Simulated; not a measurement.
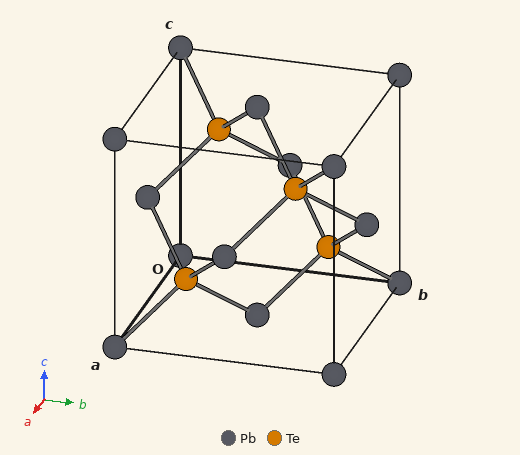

Crystal: TePb, the input geometry of an electronic-structure calculation (not necessarily at equilibrium); the starting structure was generated, so it need not be a known form of this composition. One unit cell is drawn above. The drawing is computed from the coordinates (standard cell, symmetry found to 0.002 Å).

```
Pb Te
1.0
     7.28299    0.00000    0.00000
     0.00000    7.28299    0.00000
     0.00000    0.00000    7.28299
Pb Te
4 4
Direct
  0.00000 0.00000 0.00000
  0.00000 0.50000 0.50000
  0.50000 0.00000 0.50000
  0.50000 0.50000 0.00000
  0.25000 0.25000 0.75000
  0.25000 0.75000 0.25000
  0.75000 0.25000 0.25000
  0.75000 0.75000 0.75000
```

Q: What is its point group?

A: -43m (Td), order 24, cubic system: three −4 axes, four threefold axes, six mirror planes.

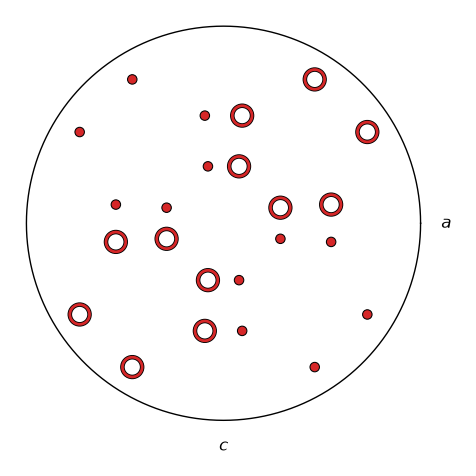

Stereographic projection: filled dots lie in the upper hemisphere, open rings in the lower. The poles are one general form. The b axis points at the viewer.

Q: What does this class allow?

A: Class -43m is not centrosymmetric; not polar, but piezoelectricity is allowed; it is not chiral. Its Laue class is m-3m.

Timing: the HSE06 single point behind this (2 atoms in its input) took 12 s of wall time on 4 threads of Arm Neoverse V1. Command: `dft run input.yaml --threads 4 --pin off --max-ram 3686MiB --backend cpu --events-out ev --progress --plain --runs-dir out`. The host was shared with other jobs. The program was a development build.
